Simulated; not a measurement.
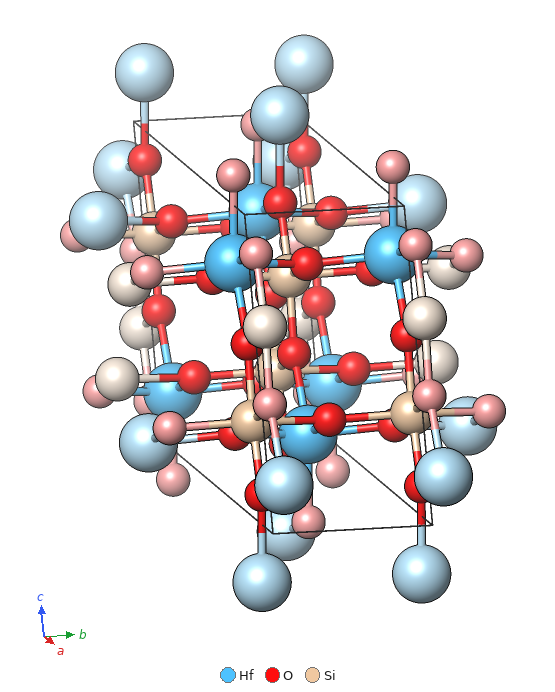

The figure gives a ball-and-stick picture of the atoms, viewed slightly off an axis. Lines trace the edges of the conventional unit cell. Neighbours across the faces are drawn wherever a bond reaches them, in fainter colours.

HfSiO₄, space group C2/m (No. 12), a = 10.376 Å, b = 3.745 Å, c = 7.371 Å, α = 90.00°, β = 111.03°, γ = 90.00°. The cell started as a structure type filled with these elements by a generator (whether the compound takes this form wasn't checked). Earlier steps of the study, as a rule a relaxation of our own, may have changed the cell and positions, so they can lie some per cent off the listed ones. A calculation with the program used it as input.

This one geometry was computed with an electronic-structure code (DFT, plane waves, PAW) at five levels of theory: r2SCAN, PBE0, PBE with spin-orbit coupling, HSE06 and PBE. It was relaxed beforehand with r2SCAN.

Q: Which level gives the highest pressure at this volume, and what does that say about its equilibrium volume?

A: Highest: PBE with spin-orbit coupling (5.9 GPa) and PBE (6.1 GPa), which points to the largest equilibrium volume. Lowest, with the smallest volume: r2SCAN (0.0 GPa), PBE0 (-0.4 GPa) and HSE06 (-0.4 GPa). Levels within 0.5 GPa of each other can't be told apart.

Q: How does the band gap change with the level of theory?

A: PBE with spin-orbit coupling: a gap of 4.32 eV, indirect, though the smallest direct gap is only 9 meV larger; PBE: a gap of 4.33 eV, indirect, though the smallest direct gap is only 9 meV larger; r2SCAN: a gap of 4.81 eV, indirect, though the smallest direct gap is only 7 meV larger; HSE06: a gap of 5.98 eV, direct; PBE0: a gap of 6.75 eV, direct.

Q: Collect the results in a table.

A:
| level | cutoff (eV) | k-mesh of the run's cell | gap (eV) | pressure (GPa) |
| --- | --- | --- | --- | --- |
| r2SCAN | 500 | 8×8×4 | 4.81 | 0.0 |
| PBE0 | 420 | 4×4×2 | 6.75 | -0.4 |
| PBE with spin-orbit coupling | 420 | 8×8×4 | 4.32 | 5.9 |
| HSE06 | 420 | 4×4×2 | 5.98 | -0.4 |
| PBE | 420 | 8×8×4 | 4.33 | 6.1 |

Gaps are taken on the k-mesh, the band path or extra points of each run.

Cost: 5 timed runs behind this (inputs of 12 atoms) needed 4 to 39 s of wall time each (median 8.4 s), on one NVIDIA H100 GPU, with 2 threads of AMD EPYC 7R13 (Zen 3). Among them: r2SCAN single point, 4 s; PBE band structure, 4.3 s; HSE06 single point, 39 s; PBE0 single point, 39 s. Each time covers all that its run computed. The hosts were shared, and the program was a development build.
